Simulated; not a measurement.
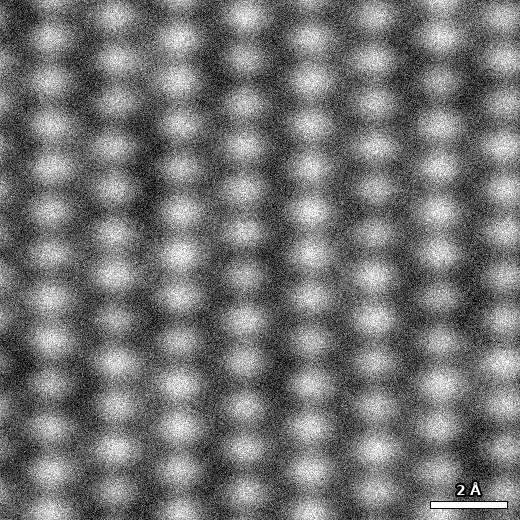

Phase-contrast TEM-like image of Tm (Fm-3m, No. 225) along [221]. Simulated in the weak-phase-object approximation with neutral-atom potentials: 300 kV, Cs = −40 µm, defocus +106 Å (negative is underfocus), defocus spread 8 Å, aperture 1.15 1/Å. Shot noise and the speckle of an amorphous layer were added. Atomic positions: the geometry given to an electronic-structure calculation, possibly off equilibrium; the starting structure was generated, so it need not be a known form of this composition.

Do the atom columns appear dark or bright, and why?

Bright. With negative Cs and overfocus sin χ is positive over the pass band, so the strongest columns (Tm) come out brighter than the background.

What point resolution do these settings give, and which lattice spacings pass?

About 0.9 Å (0.66 |Cs|^(1/4) λ^(3/4) with λ = 0.0197 Å). The spacings that carry visible contrast are {220} at 1.75 Å, {420} at 1.10 Å, {440} at 0.87 Å.

Time and hardware: the PBE single point behind this took 74 s on 2 threads (processor not recorded). The program was a development build.
